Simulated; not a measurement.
System: SnO$_{2}$, space group P4_2/mnm (No. 136), 6 atoms in the cell, rutile host type.

```cif
data_structure
_symmetry_space_group_name_H-M 'P 1'
_symmetry_Int_Tables_number 1
_cell_length_a 4.7606
_cell_length_b 4.7606
_cell_length_c 3.2001
_cell_angle_alpha 90.000
_cell_angle_beta 90.000
_cell_angle_gamma 90.000
_cell_volume 72.52
loop_
_atom_site_label
_atom_site_type_symbol
_atom_site_fract_x
_atom_site_fract_y
_atom_site_fract_z
_atom_site_occupancy
Sn1 Sn 0.50000 0.50000 0.50000 1
Sn2 Sn 0.00000 0.00000 0.00000 1
O1 O 0.19412 0.80588 0.50000 1
O2 O 0.80588 0.19412 0.50000 1
O3 O 0.30588 0.30588 0.00000 1
O4 O 0.69412 0.69412 0.00000 1
```

Method: DFT, r2SCAN, plane waves, PAW, no spin polarisation, 6×6×8 k mesh, 500 eV cutoff.

Predict the main features of the density of states.

There is a gap; over the k points computed it is 1.77 eV (direct among those points). Within the window shown, the tallest peak of the filled states lies 0.9 eV under the valence-band top, at about 9.4 states per eV and cell.

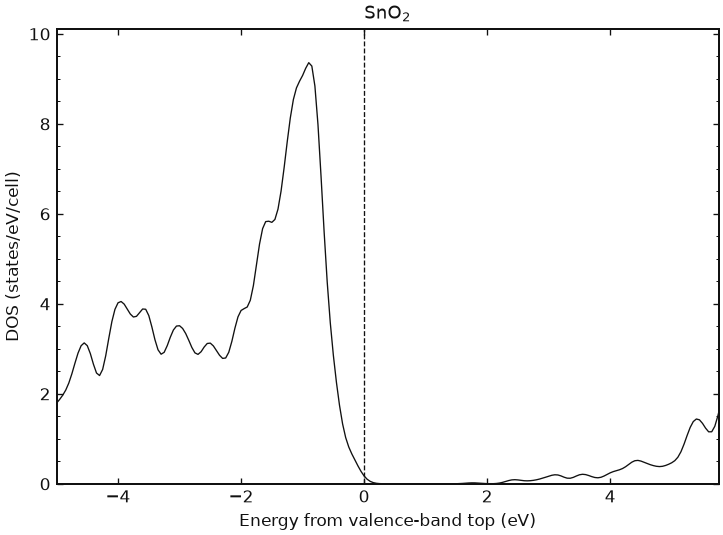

Density of states. Energies are counted from the top of the valence band. The curve is built from the levels of the k mesh with Gaussians 0.3 eV wide, which also blur the band edges.

Run time: the r2SCAN single point behind this (6 atoms in its input) took 6.5 s on 2 threads of AMD EPYC 7R13 (Zen 3). Command: `dft run input.yaml --threads 2 --pin off --max-ram 29491MiB --backend cpu --events-out ev --progress --plain --runs-dir out`. The machine was shared with other jobs. The program was a development build.
